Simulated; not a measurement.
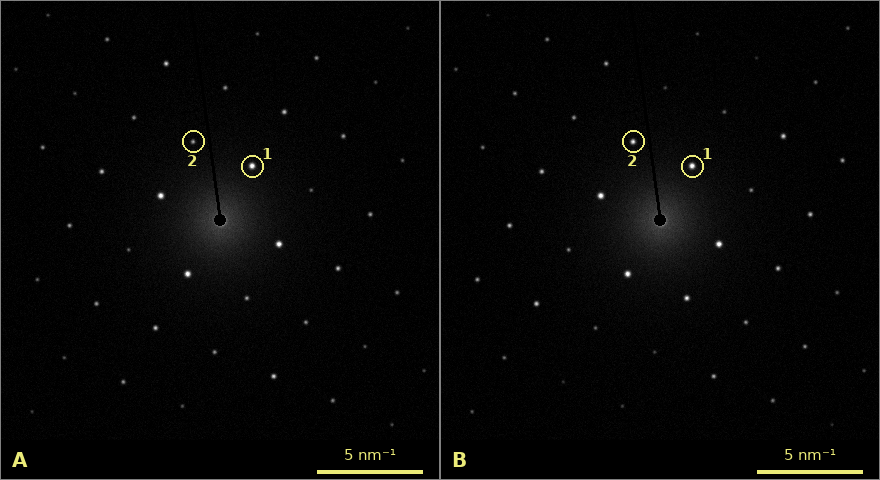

Kinematic electron diffraction patterns (120 kV, B = 0.5 Å², same scale) along [111] of the run's own cell, for the start and the end of one relaxation of Cl with DFT, PAW plane waves, pbe, spin-orbit. k mesh 5×5×2. The start is a generated model structure, and the relaxation ends in the nearest stationary point of its symmetry, not necessarily the ground state. Spot 1 is -1 0 1 and spot 2 is -1 -1 2 in both.

Start structure:

```
Cl
1.0
     3.16344    2.20753    0.03821
     3.12651   -2.15353    0.03055
    -0.08994   -0.01464   -8.29374
Cl
4
Direct
  0.10016 0.89758 0.87490
  0.36431 0.61046 0.40384
  0.86277 0.21152 0.09944
  0.67781 0.35193 0.59867
```

**Which pattern belongs to the start structure, and which to the relaxed one?**

B is the start: its cell gives d(1) = 3.330 Å, d(2) = 2.532 Å and an angle of 49.8°. The spot positions hardly differ, so the intensities decide: those computed from the start structure match B, and A is the relaxed structure.

**Name reflections whose intensity changes strongly on relaxation.**

2 0 -2 goes from 3.1 to 23 % of the strongest spot; 2 1 -3 goes from 0.89 to 8.7 % of the strongest spot; 1 1 -2 goes from 45 to 11 % of the strongest spot.

**Summarise the relaxation behind the change.**

The cell was held fixed; with the mean shift removed, the atoms moved by up to 0.30 Å relative to the cell; the space group stayed P1 (No. 1); the free energy fell by 78 meV an atom.

The run behind this (4 atoms in its input) took 4 min of wall time on 2 threads (processor not recorded). Command: `dft run input.yaml --threads 2 --pin off --max-ram 3584MiB --backend cpu --events-out ev --progress --plain --runs-dir out`. The program was a development build.
